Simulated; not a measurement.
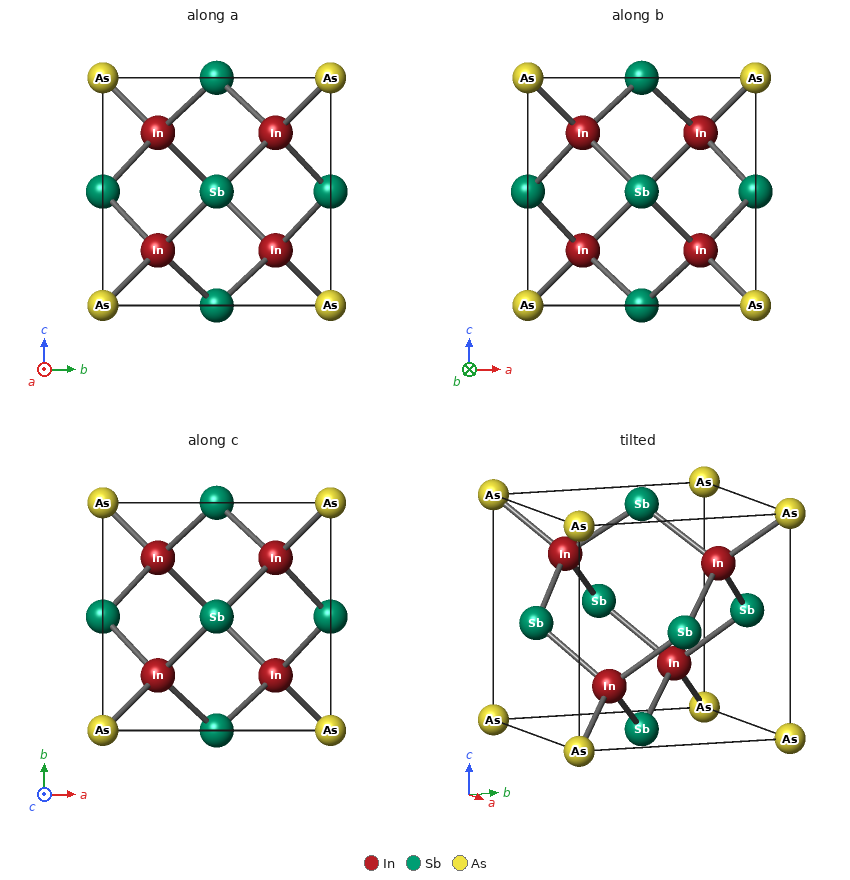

Ball-and-stick representation of a periodic structure, projected along the a axis, along the b axis, along the c axis and slightly off an axis. Lines trace the edges of the conventional unit cell.

Lattice parameters: a = 6.5908 Å, b = 6.5908 Å, c = 6.5908 Å, α = 90.000°, β = 90.000°, γ = 90.000°.

Give the structure in the form of a CIF in P1 with every atom of the cell, with free fractional coordinates to two decimals.

```cif
data_structure
_symmetry_space_group_name_H-M 'P 1'
_symmetry_Int_Tables_number 1
_cell_length_a 6.5908
_cell_length_b 6.5908
_cell_length_c 6.5908
_cell_angle_alpha 90.000
_cell_angle_beta 90.000
_cell_angle_gamma 90.000
_cell_volume 286.30
loop_
_atom_site_label
_atom_site_type_symbol
_atom_site_fract_x
_atom_site_fract_y
_atom_site_fract_z
_atom_site_occupancy
In1 In 0.24 0.76 0.24 1
In2 In 0.24 0.24 0.76 1
In3 In 0.76 0.76 0.76 1
In4 In 0.76 0.24 0.24 1
Sb1 Sb 0.00 0.50 0.50 1
Sb2 Sb 0.50 0.50 0.00 1
Sb3 Sb 0.50 0.00 0.50 1
As1 As 0.00 0.00 0.00 1
```

Its origin is a structure type filled with these elements by a generator (whether the compound takes this form wasn't checked). The cell was then strained or its atoms displaced on purpose. The atoms were relaxed in a fixed cell with DFT PBE, scalar-relativistic, plane waves, PAW.

The PBE relaxation behind this (8 atoms in its input) took 8.9 s of wall time on 4 threads of Intel Xeon 6975P-C (Granite Rapids), with a peak memory of 0.93 GiB. Command: `dft run input.yaml --threads 4 --pin off --max-ram 8192MiB --backend cpu --events-out ev --progress --plain --runs-dir out`. The host was shared, and the program was a development build.
